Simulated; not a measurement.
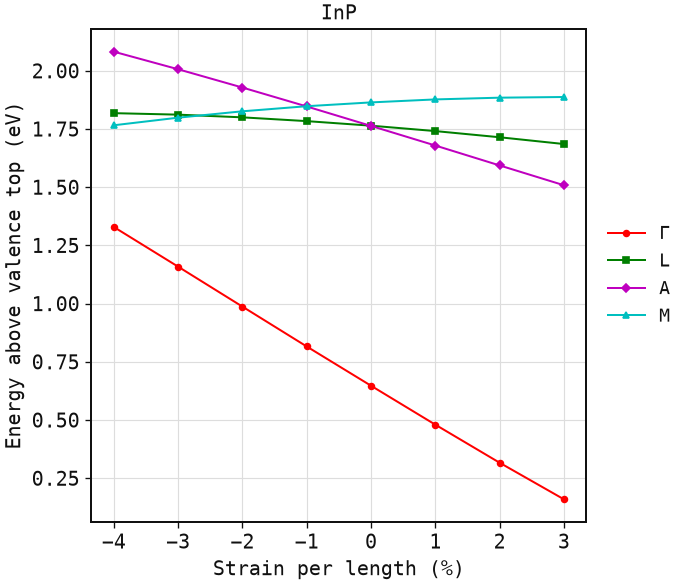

Lowest conduction level at each named k point, counted from the valence-band top at Γ. The names follow the standardised cell of this lattice; in reduced coordinates of the cell that was run, L is (0.5, 0, 0.5), A is (0, 0, 0.5) and M is (0.5, 0, 0).

System: wurtzite InP, space group P6_3mc, 4 atoms in the cell, relaxed with r2SCAN; unstrained, a = 4.170 Å, c = 6.845 Å (hexagonal axes). All lengths are scaled by the strain listed, and the atoms are relaxed again with r2SCAN. Points keep the names and reduced coordinates of the unstrained primitive cell. Computed with an electronic-structure code: PBE, built-in PAW set, no spin polarisation, no spin-orbit coupling, 12×12×4 k mesh, 420 eV cutoff, Fermi-Dirac smearing of 0.02 eV.

**How does each level move from −4 % to +3 %?**

Γ falls by 1.17 eV, L falls by 0.13 eV, A falls by 0.57 eV and M rises by 0.12 eV.

**Which of these conduction levels is lowest, and does that change?**

The lowest is the one at Γ, over the whole range, so among these points the gap stays direct.

**How fast do the levels move with strain?**

Straight lines through the points have slopes of −168 at Γ, −19 at L, −82 at A and +17 at M (meV for each 1 % of strain).

The values:
| strain | Γ (eV) | L (eV) | A (eV) | M (eV) |
| --- | --- | --- | --- | --- |
| −4 % | 1.33 | 1.82 | 2.08 | 1.77 |
| −3 % | 1.16 | 1.81 | 2.01 | 1.80 |
| −2 % | 0.99 | 1.80 | 1.93 | 1.83 |
| −1 % | 0.82 | 1.78 | 1.85 | 1.85 |
| 0 % | 0.65 | 1.76 | 1.76 | 1.86 |
| +1 % | 0.48 | 1.74 | 1.68 | 1.88 |
| +2 % | 0.32 | 1.71 | 1.59 | 1.88 |
| +3 % | 0.16 | 1.69 | 1.51 | 1.89 |

Spin-orbit coupling is left out, which matters for In. LDA, GGA and most meta-GGA functionals understate gaps. The usual form of InP is zincblende.

Timing: 8 timed runs behind this (PBE single point; inputs of 4 atoms) needed 3 to 5.6 s of wall time each (median 4.6 s), on 2 to 4 threads of AMD EPYC 7R13 (Zen 3) or Arm Neoverse V2. Launch command of the longest: `dft run input.yaml --threads 2 --pin off --max-ram 20275MiB --backend cpu --events-out ev --progress --plain --runs-dir out`. The hosts were shared, and the program was a development build.
